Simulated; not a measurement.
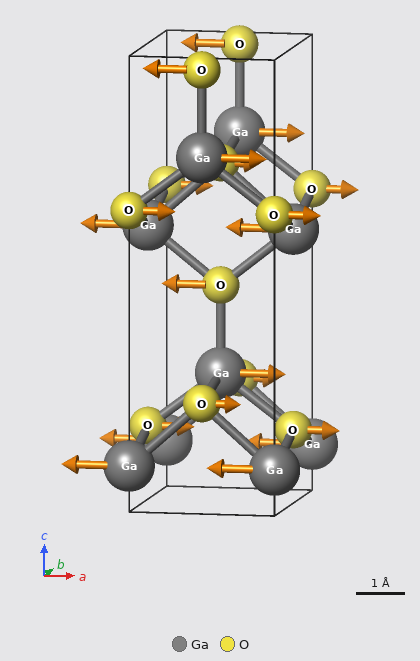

The lowest optical mode of a crystal of Ga2O3 (a generated structure), space group Amm2 (No. 38), at the zone centre. The orange arrows give the relative displacements of the atoms. Style: ball-and-stick. Shown: the conventional cell (2 times the calculation's cell), slightly off an axis. Lengths and directions refer to the drawn axes.

Level of theory: DFT PBE, scalar-relativistic, plane waves, PAW. (plane-wave cutoff 420 eV; k-point mesh 10 × 8 × 8; occupations fixed; no spin polarisation)

Frequencies are those without the non-analytic (LO–TO) term.

Is the structure stable against all modes at this point?

Yes: this softest mode has a real frequency, and so have all others here. That speaks for this wave vector alone: the rest of the zone isn't judged here. This is the B₁ mode at 164 cm⁻¹, the lowest optical level, infrared- and Raman-active by symmetry. All motion is along a; the kinetic energy is shared as Ga 84 %, O 16 %. Its infrared intensity is 0.36 (D/Å)²/amu.

The PBE phonon run behind this needed 36 min on one thread of Intel Xeon 6975P-C (Granite Rapids), with a peak memory of 2.2 GiB. Launch command: `dft run input.yaml --threads 1 --pin off --max-ram 2560MiB --backend cpu --events-out ev --progress --plain --runs-dir out`. The host was shared with other jobs. The program was a development build.
